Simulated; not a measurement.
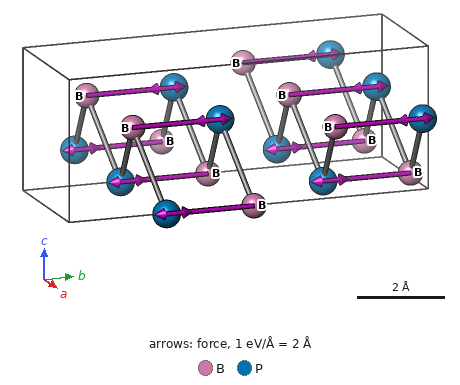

Starting geometry of a crystal of BP (built on the TlCl-63 type type) with the computed forces as purple arrows. The picture is a ball-and-stick view of the conventional cell (2 times the calculation's cell), repeated 2 × 1 × 1 with one cell outlined, seen slightly off an axis. Lengths and directions refer to the drawn axes.

The calculation used DFT, PBEsol, plane waves, PAW. Set-up: plane-wave cutoff 420 eV; k-point mesh 8 × 8 × 6; occupations fermi dirac; smearing width 0.03 eV; no spin polarisation; cell and atoms relaxed; force threshold 0.01 eV/Å; at most 120 steps.

### Is this structure relaxed? If not, where do the atoms go?

It isn't relaxed: the largest force vector, on B atoms, is 1.23 eV/Å. The atoms end up moving mostly along the starting forces (cosine between the two patterns 0.88). After 17 accepted moves (21 points after the start) the energy has fallen by 395 meV per atom. Largest force component: 1.2 eV/Å at the start, 0.0013 eV/Å at the end. Pressure: −19.27 GPa at the start and 0.01 GPa at the end. The line search rejected the trial steps at points 6, 19 of the run, counted from 0. At 2 points the geometry stayed and the basis and grid were re-selected for the new cell (energy shift of 4.1 meV per atom at most each time). The largest moves relative to the cell, 0.64 Å, are those of B atoms. Largest moves by element: B 0.64 Å, P 0.15 Å. The drawn cell changes as follows: a 3.088 → 2.967 Å (−3.9 %), b 8.837 → 10.404 Å (+17.7 %), c 3.411 → 2.888 Å (−15.3 %); the volume changes by −4.2 %. Near-neighbour distances that change, for instance: P–P 3.411 → 2.888 Å, B–P 2.316 → 2.126 Å, B–P 2.151 → 2.042 Å. Among the angles between lasting bonds that change: B–P–B 96.6° → 76.8°, P–B–P 83.4° → 103.2°, B–P–B 166.7° → 153.7°. The space group stays Cmcm (No. 63).

Time and hardware: the PBEsol relaxation behind this (4 atoms in its input) took 11 s of wall time on 2 threads of AMD EPYC 9R45 (Zen 5), with a peak memory of 0.43 GiB. Launch command: `dft run input.yaml --threads 2 --pin off --max-ram 2211MiB --backend cpu --events-out ev --progress --plain --runs-dir out`. The host was shared, and the program was a development build.
